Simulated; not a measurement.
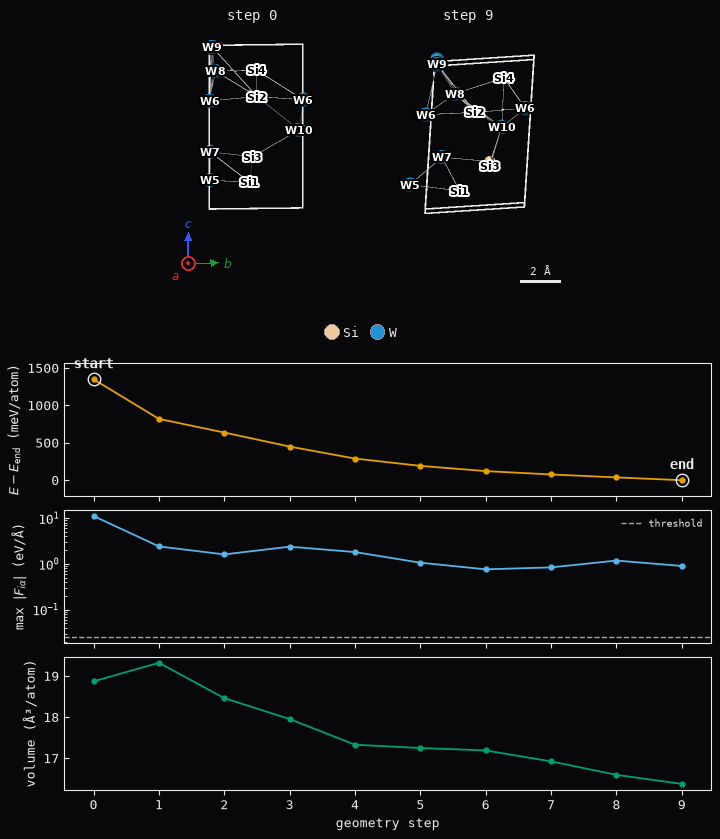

First and last geometry of a relaxation of solid Si2W3 (a generated structure, set up in P1) (coarse preliminary run), with the history of the run. A ball-and-stick model of the cell of the calculation, seen along the a axis.

Computed with DFT PBE, scalar-relativistic, plane waves, PAW. (plane-wave cutoff 420 eV; k-point mesh 6 × 4 × 4; occupations gaussian; smearing width 0.2 eV; no spin polarisation; cell and atoms relaxed; force threshold 0.025 eV/Å; at most 60 steps)

Did the run converge, and what did it change?

Answer. The run was cut off at its time limit before the relaxation converged, so the last structure is only a point on the way. The largest move relative to the cell is that of W10, 1.26 Å roughly along [1 −3 1]. Largest moves by element: W 1.26 Å, Si 1.09 Å. Cell: a 4.744 → 4.329 Å (−8.8 %), b 4.772 → 5.075 Å (+6.4 %), c 8.354 → 7.525 Å (−9.9 %), α 89.3° → 82.6°, β 86.3° → 92.2°, γ 89.7° → 90.2°. Volume −13.2 %. Some distances before and after: W8–W10 5.263 → 2.927 Å, Si4–W10 3.786 → 2.519 Å, Si2–W8 3.773 → 2.518 Å, Si3–W5 3.721 → 2.492 Å. New near contacts form: Si2–W8 (3.77 → 2.52 Å), Si3–W5 (3.67 → 2.49 Å), Si3–W5 (3.72 → 2.49 Å), Si4–W10 (3.79 → 2.52 Å). Bond angles that change, for instance: W6–W10–W7 169.8° → 111.9°, Si1–Si4–W8 97.5° → 145.7°, Si4–Si1–W5 100.6° → 142.5°. The space group stays P1 (No. 1). Over 9 geometry steps the energy falls by 1350 meV per atom. Largest force component: 11 eV/Å at the start, 0.9 eV/Å at the end. Pressure: 18.37 GPa at the start and 2.00 GPa at the end. Cost: 9.5 min on 1 thread of Intel(R) Xeon(R) Platinum 8259CL CPU @ 2.50GHz (Skylake/Cascade Lake), on a shared host, peak memory 0.77 GiB.
